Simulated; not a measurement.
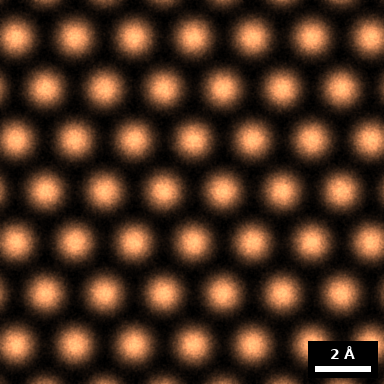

Dark-field STEM-like image of Th2N3 (R-3m, No. 166). Simulated incoherent Z contrast: every atom adds Z^1.6 spread by a probe of 1.00 Å full width; channelling and multiple scattering are left out. Shot noise was added. Structure: the geometry relaxed at fixed volume with DFT PBEsol, scalar-relativistic, plane waves, PAW; the starting structure was generated, so it need not be a known form of this composition.

```cif
data_structure
_symmetry_space_group_name_H-M 'P 1'
_symmetry_Int_Tables_number 1
_cell_length_a 3.7363
_cell_length_b 3.7363
_cell_length_c 24.4291
_cell_angle_alpha 90.000
_cell_angle_beta 90.000
_cell_angle_gamma 120.000
_cell_volume 295.34
loop_
_atom_site_label
_atom_site_type_symbol
_atom_site_fract_x
_atom_site_fract_y
_atom_site_fract_z
_atom_site_occupancy
Th1 Th 0.66667 0.33333 0.73041 1
Th2 Th 0.66667 0.33333 0.93626 1
N1 N 0.00000 0.00000 0.00000 1
N2 N 0.33333 0.66667 0.90843 1
N3 N 0.00000 0.00000 0.75824 1
Th3 Th 0.33333 0.66667 0.06374 1
Th4 Th 0.33333 0.66667 0.26959 1
N4 N 0.66667 0.33333 0.33333 1
N5 N 0.00000 0.00000 0.24176 1
N6 N 0.66667 0.33333 0.09157 1
Th5 Th 0.00000 0.00000 0.39707 1
Th6 Th 0.00000 0.00000 0.60293 1
N7 N 0.33333 0.66667 0.66667 1
N8 N 0.66667 0.33333 0.57510 1
N9 N 0.33333 0.66667 0.42490 1
```

Which beam direction gives this image, [210], [131], [211] or [001]? (Directions equivalent by symmetry count as one.)

[001]. The projected cells are 1.87 × 8.14 Å, 90° for [210]; 1.19 × 3.15 Å, 97° for [131]; 3.64 × 3.64 Å, 118° for [211]; 2.16 × 2.16 Å, 120° for [001], and the image repeats as the [001] one does.

The PBEsol fixed-volume relaxation behind this (5 atoms in its input) needed 28 s on 4 threads (processor not recorded). The program was a development build.
